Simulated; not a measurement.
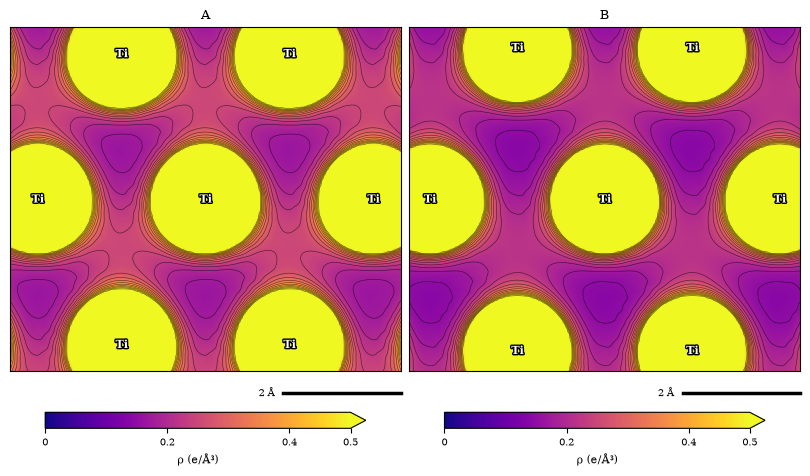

Ti. The valence charge density (pseudo) of two cells that differ in size, on the (001) plane of each (indices in the axes of the calculation cell), at one length scale and on one colour scale; one has 16.0 and the other 18.1 Å³ an atom.

Level of theory: DFT, PBE, plane waves (420 eV) with PAW, scalar-relativistic.

In a PAW calculation such maps are meaningful between the atoms, not at the nuclei.

The larger cell:

```
Ti
1.0
    -1.64275    2.00233    1.46609
     2.00233   -1.64275    1.46609
     3.28622    3.28622   -0.80752
Ti
2
Direct
  0.04164 0.95836 0.00000
  0.70836 0.29164 0.50000
```

The smaller cell: a = 2.857 Å, b = 2.857 Å, c = 4.528 Å, α = 90.01°, β = 90.01°, γ = 120.00°.

Which is the denser cell? Describe the effect of the change.

Panel A is the smaller cell, by 12 % in volume. From the larger cell to the smaller, one Ti–Ti contact goes from 2.98 to 2.86 Å, and the density at its midpoint from 0.18 to 0.21 e/Å³; the pressure goes from −4.1 to 11 GPa.

Of two timed runs behind this (PBE equation of state; inputs of 2 atoms), the shorter took 14 s of wall time and the longer 15 s, on 2 threads of Intel Xeon 6975P-C (Granite Rapids). The hosts were shared, so the times are rough. The program was a development build.
